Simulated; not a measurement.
# Geometry relaxation, with input and output: Al$_{2}$O$_{3}$

Al$_{2}$O$_{3}$ (Immm, 5 atoms in the cell), computed with DFT PBE, scalar-relativistic, plane waves, PAW, no spin polarisation.

The structure was made by a generator, so it may or may not be a known phase. Figures and captions count atoms from 1; the log counts them from 0 in places.

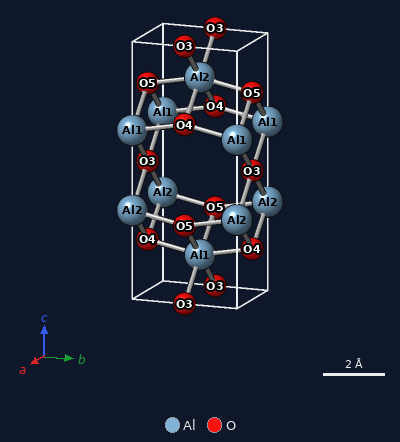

Fig. 1: The starting structure (ball-and-stick view of the cell 2 times as large as that of the calculation, set on its symmetry axes, seen slightly off an axis; atoms are numbered from 1 in the order of the input). Near neighbours in the crystal (not all of them lie inside the picture): Al has 6 O at 1.90 to 1.96 Å; O has 4 Al at 1.90 to 1.96 Å.

**Results in brief**

| quantity | value |
| --- | --- |
| outcome | converged |
| space group (tolerance 0.01 Å) | Immm (71) |
| electrons treated | 24 |
| free energy | −2784.4605 eV |
| Fermi energy | 9.434 eV |
| gap on the k-point mesh | 5.20 eV |
| pressure | 0.00 GPa |
| final volume | 46.04 Å³ |
| largest force (length of the vector) at the end | 0.001 eV/Å |
| final cell | a = 4.983 Å, b = 4.983 Å, c = 4.983 Å, α = 147.37°, β = 135.96°, γ = 55.87° |
| hardware | 1 thread of Arm Neoverse V2, 24 GiB of memory available, shared host |
| wall time | 16 s |
| peak memory | 0.42 GiB |

**Input file**
```yaml
crystal:
  lattice:
    - [-1.399567, 1.868311, 4.4019491]
    - [1.399567, -1.868311, 4.4019491]
    - [1.399567, 1.868311, -4.4019491]
  atoms:
    - { symbol: Al, position: [0.655475, 0.655475, 0.0] }
    - { symbol: Al, position: [0.344525, 0.344525, 0.0] }
    - { symbol: O, position: [0.5, 0.0, 0.5] }
    - { symbol: O, position: [0.196384, 0.696384, 0.5] }
    - { symbol: O, position: [0.803616, 0.303616, 0.5] }
basis:
  ecutwfc: 420
kpoints:
  mp_grid: { grid: [10, 10, 10] }
hamiltonian:
  xc: pbe
scf:
  occupations: { method: gaussian, width: 0.02 }
output:
  forces: true
  stress: true
  eigenvalues: true
  write_density: true
  write_potential: true
  elf: true
  volumetric_format: npy
relax:
  adjacent_minimum: "off"
  f_tol: 0.01
  max_steps: 80
  cell: { stress_tol: 0.05 }
```

Run as:
```bash
dft run input.yaml --threads 1 --pin off --max-ram 3072MiB --backend cpu --events-out ev --progress --plain --runs-dir out
```

**Log**
```
Engine: dft, aarch64-unknown-linux-gnu
Pseudopotentials: kind: paw
Pseudopotential: Al, paw, valence charge 3, recommended cutoff 420 eV (normal), Al.paw
Pseudopotential: O, paw, valence charge 6, recommended cutoff 420 eV (normal), O.paw
Functional definition: PBE
  parameter kappa = 0.804
  parameter beta = 0.06672455060314922
  exchange = pbe_x(kappa = kappa, mu = beta*pi^2/3)
  correlation = pbe_c(beta = beta)
Crystal: 5 atoms, lattice volume = 46.041 Å³
Basis set: ecut = 420 eV, 905 PW (Γ), exchange–correlation on 72×72×72 points (8 copies of the dense FFT grid, shifted against one another)
Bands: 17, of which v1, the nominal top of the filled ones, is band 12 counted from 1 (11 counted from 0)
Symmetry: 8 space group operations
Space group: Immm (ITA 71), of the structure as read, at distance tolerance 3.6e-5 Å
k-points: 171 of 1000
Non-local potential: Al, projectors of the file, l = 0: 2, l = 1: 2, l = 2: 1
Non-local potential: O, projectors of the file, l = 0: 2, l = 1: 2, l = 2: 1
PAW form: soft (Blöchl's): semilocal exchange-correlation on the pseudo side does not see the compensation charge
PAW one-centre angular grid: Al, 110 points (default); XC on 64 Gauss nodes
PAW one-centre angular grid: O, 110 points (default); XC on 64 Gauss nodes
Initial density: superposition of atomic densities (neutral atoms: chi_scale 0, normalization atom), corrected by the library's trained network
Initial wavefunctions: pseudopotential atomic-orbital guess
Functional: x = pbe(κ = 0.804, μ = 0.2195149727645171), c = pbe(β = 0.06672455060314922)
SCF iter   1: F=—  HF=-2784.459482 eV  |F-HF|=—  |Δ(HF+E_count)|=         —  Δρ=1.85e-3  dr2=1.05e-3  ethr=1.77e-3  ⟨swp⟩=6.2  Hψ=17378  notcnv=0
preconditioner: auto → none  [insulator: Δε(μ)=5.180 eV  Ē_g=17.111 eV  σ=0.020 eV  W_gap=1.00  n_scr=10 (ndim 8)  ℏωp=26.8 eV  f_vac=0.012  D(μ)=0.00/eV (n_scr^D=0)  ε∞_Penn≈3.5]
SCF iter   2: F=—  HF=-2784.460375 eV  |F-HF|=—  |Δ(HF+E_count)|=   8.93e-4  Δρ=1.15e-3  dr2=3.65e-4  ethr=4.39e-6  ⟨swp⟩=2.0  Hψ=6995  notcnv=0  defer=171
SCF iter   3: F=—  HF=-2784.460413 eV  |F-HF|=—  |Δ(HF+E_count)|=   3.78e-5  Δρ=5.24e-4  dr2=3.42e-5  ethr=1.52e-6  ⟨swp⟩=2.1  Hψ=4481  notcnv=0  defer=171
SCF iter   4: F=—  HF=-2784.460521 eV  |F-HF|=—  |Δ(HF+E_count)|=   1.08e-4  Δρ=1.66e-4  dr2=3.87e-6  ethr=1.42e-7  ⟨swp⟩=2.0  Hψ=4248  notcnv=0  defer=171
SCF iter   5: F=—  HF=-2784.460534 eV  |F-HF|=—  |Δ(HF+E_count)|=   1.32e-5  Δρ=4.59e-5  dr2=4.30e-7  ethr=1.61e-8  ⟨swp⟩=2.0  Hψ=4711  notcnv=0  defer=171
SCF iter   6: F=-2784.460535 eV  HF=-2784.460535 eV  |F-HF|=5.77e-8  |Δ(HF+E_count)|=   5.91e-7  Δρ=1.37e-5  dr2=2.72e-8  ethr=4.17e-10  ⟨swp⟩=12.6  Hψ=22060  notcnv=0
SCF 1 converged in 6 iterations: F = -2784.460535 eV  dr2 = 2.72e-8
  greatest PAW one-centre occupation: 0.860 electrons in one spin orbital (limit 2), on the O atom at site 4 (counted from 0), in its partial waves of l = 0
relax step   1: F+E_penalty+E_count = -2784.46053504 eV  Δ(F+E_penalty+E_count) = +0.000e0 eV  max|allowed force component| = 6.583e-4 eV/Å  Δτ_max = 0.0000 Å  P = +0.005 GPa  Ω = 46.041 Å³  (6 SCF iters, dr2 threshold 1.00e-7 eV, accepted)
Initial density: handed on by an earlier stage of this run
Initial wavefunctions: pseudopotential atomic-orbital guess (no wavefunctions were taken with the density)
iter 1 solved again at ethr=7.38e-8 eV; its pass at ethr=3.10e-3 eV (dr2=1.77e-5 eV) is discarded
SCF iter   1: F=—  HF=-2784.460528 eV  |F-HF|=—  |Δ(HF+E_count)|=         —  Δρ=1.38e-5  dr2=2.61e-8  ethr=7.38e-8  ⟨swp⟩=3.2  Hψ=25796  notcnv=0
preconditioner: auto → none  [insulator: Δε(μ)=5.203 eV  Ē_g=17.115 eV  σ=0.020 eV  W_gap=1.00  n_scr=10 (ndim 8)  ℏωp=26.8 eV  f_vac=0.012  D(μ)=0.00/eV (n_scr^D=0)  ε∞_Penn≈3.5]
SCF iter   2: F=—  HF=-2784.460535 eV  |F-HF|=—  |Δ(HF+E_count)|=   7.39e-6  Δρ=6.72e-6  dr2=6.73e-9  ethr=1.09e-10  ⟨swp⟩=2.2  Hψ=5072  notcnv=0
SCF iter   3: F=—  HF=-2784.460535 eV  |F-HF|=—  |Δ(HF+E_count)|=   2.03e-8  Δρ=2.16e-6  dr2=1.62e-9  ethr=2.81e-11  ⟨swp⟩=2.0  Hψ=4959  notcnv=0
SCF iter   4: F=—  HF=-2784.460535 eV  |F-HF|=—  |Δ(HF+E_count)|=  3.97e-10  Δρ=4.50e-7  dr2=5.97e-11  ethr=6.77e-12  ⟨swp⟩=2.1  Hψ=4427  notcnv=0
SCF iter   5: F=-2784.460535 eV  HF=-2784.460535 eV  |F-HF|=1.82e-11  |Δ(HF+E_count)|=  5.87e-11  Δρ=3.08e-7  dr2=3.16e-11  ethr=1.00e-12  ⟨swp⟩=6.5  Hψ=13793  notcnv=0
SCF 2 converged in 5 iterations: F = -2784.460535 eV  dr2 = 3.16e-11
relax step   2: F+E_penalty+E_count = -2784.46053505 eV  Δ(F+E_penalty+E_count) = -7.335e-9 eV  max|allowed force component| = 6.847e-4 eV/Å  Δτ_max = 0.0000 Å  P = +0.004 GPa  Ω = 46.041 Å³  stress off target by 1.47e-2 GPa  SCF on the basis re-selected at this cell (its energy is not comparable with the rows above)  (5 SCF iters)
```

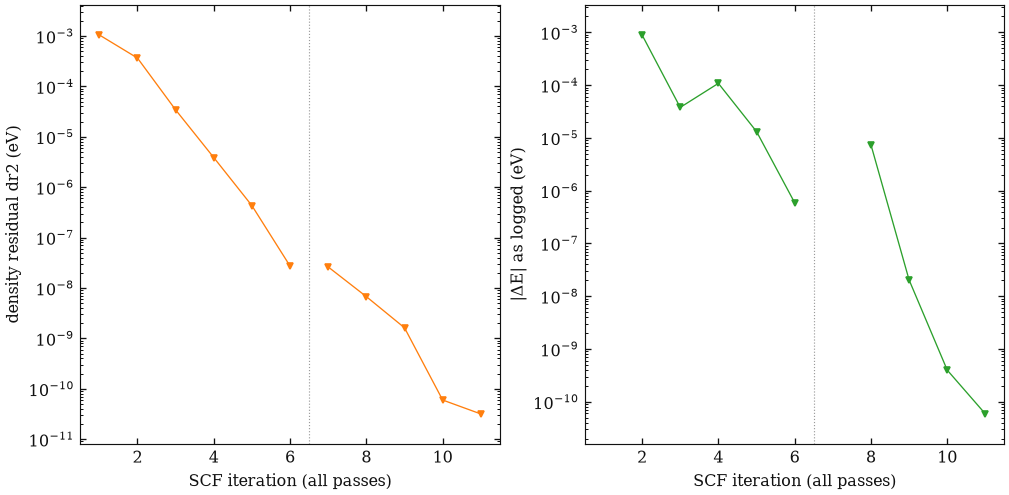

Fig. 2: Convergence of the self-consistent field: density residual dr2 and size of the energy change against the SCF iteration. The dotted lines part the SCF passes of the relaxation: geometry steps, rejected trials and re-solves on a re-selected basis. The passes take 6 and 5 iterations.

```
basis re-selected at this cell: Δ(F+E_penalty+E_count) = -7.335e-9 eV, ΔP = -0.000 GPa vs the last step (what re-selecting the basis moved, of the pressure what is left beyond the Pulay correction that the steps carried, after the strain that the cell walked since its last selection, with what the two solves' SCF thresholds leave and, on support functions, any second-order correction that the steps lacked; it is no measure of the basis error at this ecutwfc). This SCF's stress stands 1.47e-2 GPa from its target on what of the cell is left free (relax.cell.stress_tol is 5.00e-2 GPa) and its largest allowed force component is 6.85e-4 eV/Å (relax.f_tol is 1.00e-2 eV/Å): within both
SCF converged after 5 iterations
Free energy (F): -2784.460535 eV
Harris-Foulkes:  -2784.460535 eV  (|F-HF|=1.82e-11)
Internal energy: -2784.460535 eV  (E = F + TS)
E sigma→0 (E₀):  -2784.460535 eV
Fermi energy:    9.434059 eV
--- Per-component energies (eV) ---
  E_band       = 7.142912
  E_kinetic    = 589.290882
  E_local      = -1090.006241  (includes V_loc(G=0)·N_el)
  E_nonlocal   = 161.546048
  E_hartree    = 405.070502
  E_xc         = -306.113968
  E_vxc        = -347.625326  (∫ρ·V_xc dr)
  E_paw        = -1410.424724  (= ΣΔE_a)
  E_vpaw       = -116.210860  (= ΣTr[D̂ρ^β])
  E_aug_tail   = 0.007539  (compensation charges beyond the density's cutoff)
  E_ewald      = -1133.830573
  E_smearing   = -0.000000  (= −TS)
  E_closure    = 0.000000  (closes the sum)
  Σ components = -2784.460535   (vs F -2784.460535, Δ=0.00e0)
--- Forces (eV/Å), atoms counted from 1 ---
  atom   1  Al    -0.00000000    -0.00000000    -0.00068474
  atom   2  Al     0.00000000     0.00000000     0.00068474
  atom   3  O     -0.00000000     0.00000000    -0.00000000
  atom   4  O     -0.00000000     0.00000000    -0.00032487
  atom   5  O      0.00000000    -0.00000000     0.00032487
  max |Σ_I F_I| component: 1.22e-28 eV/Å
--- Stress (GPa, compression-positive) ---
       -0.012956      -0.000000      -0.000000
       -0.000000       0.014727       0.000000
       -0.000000       0.000000       0.011211
  P = ⅓ Tr σ = 0.0043 GPa (0.043 kbar)
--- Band table (eV; the first three rows and the last of 171) ---
  k-point 0: bands = ["-12.4618", "-10.2038", "-9.3363", "0.7282", "1.0283", "4.0591", "4.2423", "4.5575", "4.7129", "6.1903", "6.5477", "6.8325", "12.0356", "17.0974", "17.1195", "19.4737", "19.6119"]
  k-point 1: bands = ["-12.3014", "-10.1611", "-9.4166", "0.4966", "1.5809", "3.4816", "4.1707", "4.3628", "4.9865", "5.9878", "6.1316", "6.6538", "12.7189", "17.4011", "17.6124", "19.3204", "19.3472"]
  k-point 2: bands = ["-11.8503", "-10.0469", "-9.6173", "0.5983", "1.9723", "2.9200", "3.1329", "4.3390", "4.6909", "5.5110", "5.9915", "6.5608", "14.0140", "17.7486", "17.8538", "19.3340", "19.6327"]
  k-point 170: bands = ["-12.0397", "-10.8475", "-9.3463", "0.7795", "2.7182", "3.2451", "4.1565", "4.7808", "5.1966", "5.5485", "5.6238", "6.7986", "13.9071", "15.7607", "16.3015", "17.5225", "18.9287"]
--- Relaxed structure (1 steps of the walk, 1 accepted, 1 SCFs on fresh bases) ---
  F+E_penalty+E_count = -2784.46053505 eV   max|allowed force component| = 6.847e-4 eV/Å   (the final SCF, on the basis selected at the relaxed cell)
  cell:  # Å, volume = 46.0413 Å³
    - [-1.399567, 1.868311, 4.4019491]
    - [1.399567, -1.868311, 4.4019491]
    - [1.399567, 1.868311, -4.4019491]
  atoms:
    - { symbol: Al, position: [0.6554750000000001, 0.6554750000000001, 0.0] }
    - { symbol: Al, position: [0.3445250000000001, 0.3445250000000001, 0.0] }
    - { symbol: O, position: [0.5000000000000001, 0.0, 0.5000000000000001] }
    - { symbol: O, position: [0.196384, 0.696384, 0.49999999999999994] }
    - { symbol: O, position: [0.8036160000000003, 0.3036160000000001, 0.5000000000000002] }
```

**Trajectory as extended XYZ (Å, eV, eV/Å), 2 frames, from step=1 to step=2**
```
5
Lattice="-1.3996 1.8683 4.4019 1.3996 -1.8683 4.4019 1.3996 1.8683 -4.4019" Properties=species:S:1:pos:R:3:forces:R:3 step=1 energy=-2784.46054 pressure_GPa=0.00
Al    0.0000    0.0000    5.7707    0.0000   0.0000  -0.0007
Al    0.0000    0.0000    3.0332    0.0000   0.0000   0.0007
O     0.0000    1.8683    0.0000    0.0000   0.0000   0.0000
O     1.3996    0.0000    1.7289    0.0000   0.0000  -0.0003
O     0.0000    1.8683    2.6730    0.0000   0.0000   0.0003
5
Lattice="-1.3996 1.8683 4.4019 1.3996 -1.8683 4.4019 1.3996 1.8683 -4.4019" Properties=species:S:1:pos:R:3:forces:R:3 step=2 energy=-2784.46054 pressure_GPa=0.00
Al    0.0000    0.0000    5.7707    0.0000   0.0000  -0.0007
Al    0.0000    0.0000    3.0332    0.0000   0.0000   0.0007
O     0.0000    1.8683    0.0000    0.0000   0.0000   0.0000
O     1.3996    0.0000    1.7289    0.0000   0.0000  -0.0003
O     0.0000    1.8683    2.6730    0.0000   0.0000   0.0003
```

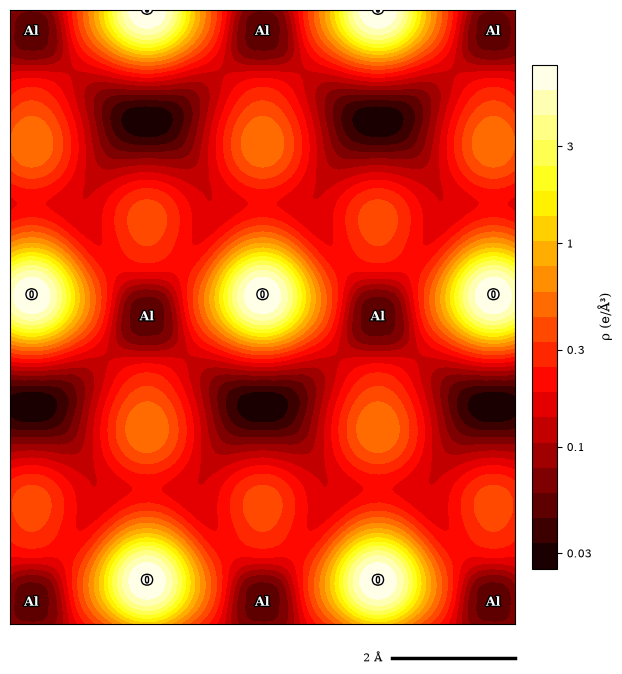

Fig. 3: Valence pseudo-density on the (101) plane of the conventional cell. Atoms in the plane: Al and O. Al–O (1.90 Å): ρ is about 0.58 e/Å³ halfway. Away from the nuclei the density in this plane falls to 0.03 e/Å³ at its lowest. The fields are those of the smooth PAW valence density.

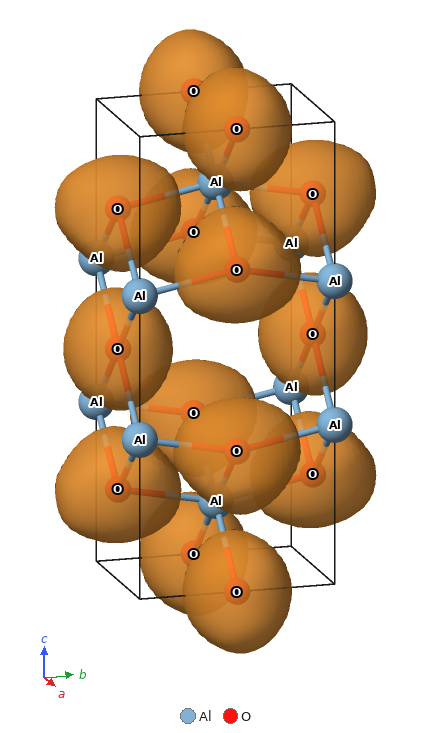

Fig. 4: Isosurface of the valence pseudo-density at 0.3 e/Å³ (orange), seen slightly off an axis. Sticks mark near contacts. The outline is the cell set on symmetry axes. At this value the density breaks into separate islands; it holds about 80 % of the electrons treated as valence. On the grid the lowest density along these lines, outside the cores, is 0.47 e/Å³ (Al–O, 1.90 Å) and 0.41 e/Å³ (Al–O, 1.96 Å).

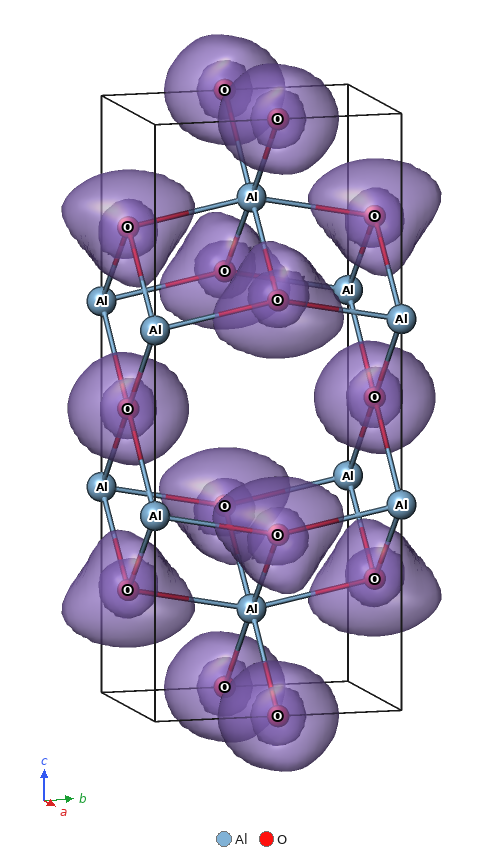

Fig. 5: Isosurface of the electron localisation function at 0.75 (purple), seen slightly off an axis. Only the valence region is drawn (cores and ρ < 0.01 e/Å³ removed). Sticks mark near contacts. The outline is the cell set on symmetry axes. Values along the shortest contacts: Al–O (1.90 Å): the ELF is about 0.80 at the midpoint. Al–O (1.96 Å): the ELF is about 0.75 at the midpoint.
